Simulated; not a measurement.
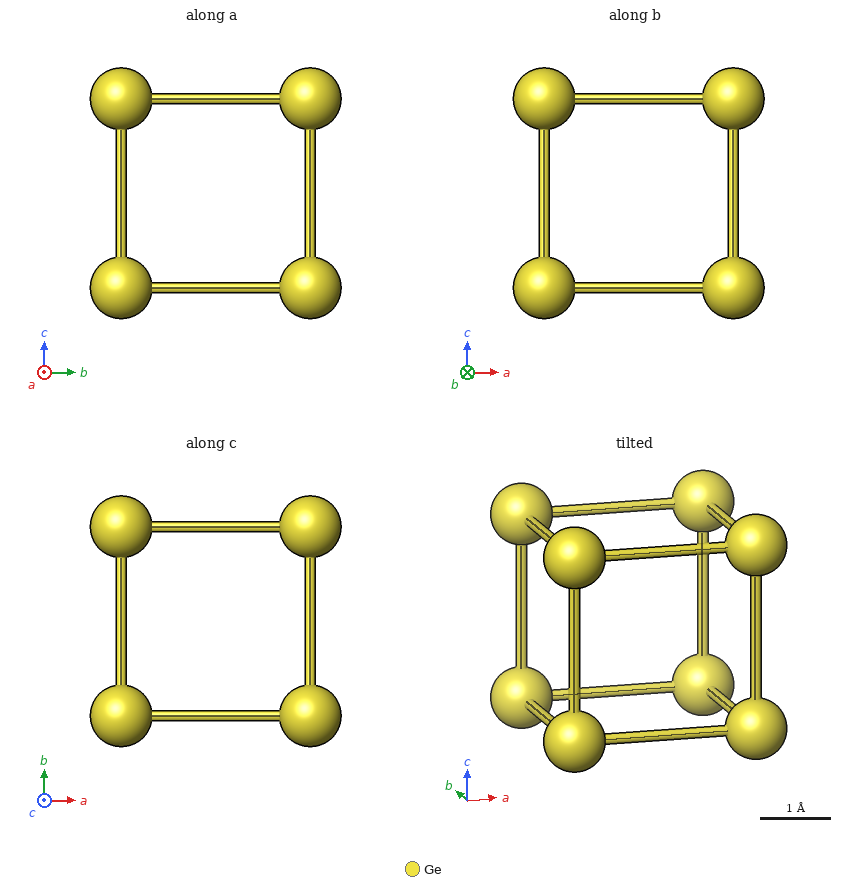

An orthographic ball-and-stick view of the structure, along the a axis, along the b axis, along the c axis and slightly off an axis. Atoms at the boundary of the conventional unit cell (the box) are drawn once for each face, edge or corner they touch.

Lattice parameters: a = 2.710 Å, b = 2.710 Å, c = 2.710 Å, α = 90.00°, β = 90.00°, γ = 90.00°. Put a along x and b in the xy plane.

> From the views, write a POSCAR file.

```
Ge
1.0
     2.710    0.000    0.000
     0.000    2.710    0.000
     0.000    0.000    2.710
Ge
1
Direct
  0.0000 0.0000 0.0000
```

The model was built from a random cell made by a generator, so it need not be a real form of the element. The geometry is the end of a relaxation with the program, DFT PBE, scalar-relativistic, plane waves, PAW.

Timing: the PBE cell relaxation behind this took 4.7 s of wall time on one thread of Intel Xeon 6975P-C (Granite Rapids), with a peak memory of 0.42 GiB. The host was shared, so the time is rough. The program was a development build.
